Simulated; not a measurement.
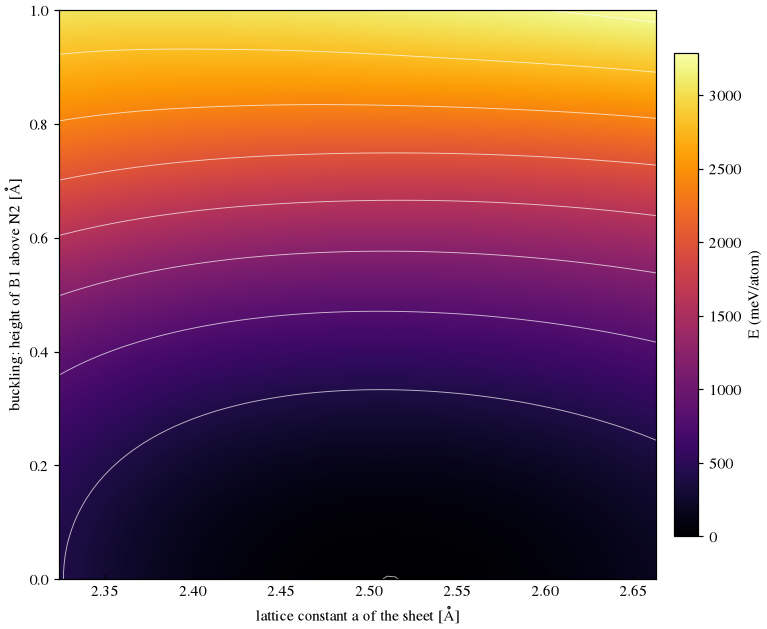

Energy landscape of a two-dimensional sheet of BN of the honeycomb type (2 atoms in the cell). The lattice constant and the buckling of a sheet are varied, nothing relaxed. The first coordinate is: lattice constant a of the sheet (both vectors scaled alike); the second: buckling: height of B1 above N2. The scan uses an 8 × 8 grid. Points are written as (first, second). All energies are given in meV/atom relative to the lowest grid point. All numbers below come from DFT PBE, scalar-relativistic, plane waves, PAW. Settings: cutoff 420 eV, k-mesh 12×12×1, gaussian smearing 0.02 eV, no spin polarisation.

In the figure: a smooth colour map with a few white contour lines. Between grid points the surface is interpolated. 

Q: Summarise what can be read from the map.

A: The lowest grid point is at (2.517 Å, 0.000 Å). It lies on the edge of the map, which is a mirror line here (the flat sheet). The highest grid point, (2.663 Å, 1.000 Å), lies 3286 meV/atom above the lowest.

The values on the grid:

| second ↓, first → | 2.324 | 2.372 | 2.421 | 2.469 | 2.517 | 2.566 | 2.614 | 2.663 |
| --- | --- | --- | --- | --- | --- | --- | --- | --- |
| 1.000 | 3053 | 3045 | 3054 | 3078 | 3115 | 3161 | 3217 | 3286 |
| 0.857 | 2582 | 2530 | 2507 | 2502 | 2516 | 2543 | 2580 | 2634 |
| 0.714 | 2052 | 1950 | 1881 | 1844 | 1830 | 1842 | 1877 | 1936 |
| 0.571 | 1469 | 1330 | 1237 | 1189 | 1178 | 1200 | 1249 | 1324 |
| 0.429 | 982 | 828 | 726 | 675 | 665 | 692 | 750 | 836 |
| 0.286 | 654 | 481 | 367 | 308 | 295 | 323 | 385 | 478 |
| 0.143 | 470 | 282 | 156 | 90 | 74 | 101 | 164 | 260 |
| 0.000 | 412 | 217 | 87 | 18 | 0 | 26 | 89 | 187 |

The whole map (64 points run) took 110 s on 1 thread of AMD EPYC 9R45 96-Core Processor (Zen 5), with other jobs on the host.
